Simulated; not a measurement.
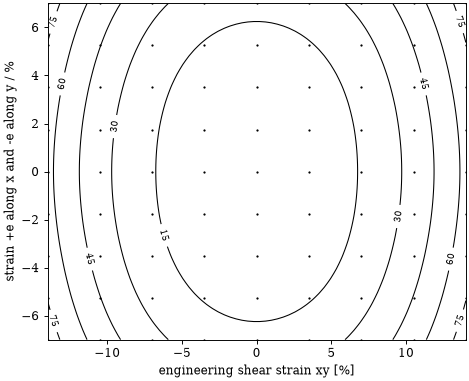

Energy landscape of ThPb3 (Pm-3m, No. 221; 4 atoms in the cell). The energy is mapped over two homogeneous strains (x, y and z along the cube axes). First axis: engineering shear strain xy. Second axis: strain +e along x and -e along y. Nothing is relaxed (symmetry fixes all fractional coordinates). The scan uses a 9 × 9 grid; 25 points were computed and 56 follow by symmetry. Points are written as (first, second). All energies are given in meV/atom relative to the lowest grid point. These are results of DFT PBEsol, scalar-relativistic, plane waves, PAW, not measurements. Settings: cutoff 420 eV, k-mesh 8×8×8, gaussian smearing 0.15 eV, no spin polarisation.

In the figure: contour lines labelled in meV/atom, dots at the grid points. Between grid points the surface is interpolated. 

**Where are the wells?**

The lowest grid point is at (0.0 %, 0.00 %). No other kind of well shows on this grid. The highest grid point, (−14.0 %, −7.00 %), lies 83 meV/atom above the lowest. Round the minimum the two coordinates are nearly uncoupled.

Time for the 25 points that were run: 2.8 min on 4 threads of Arm Neoverse V2 (shared host).
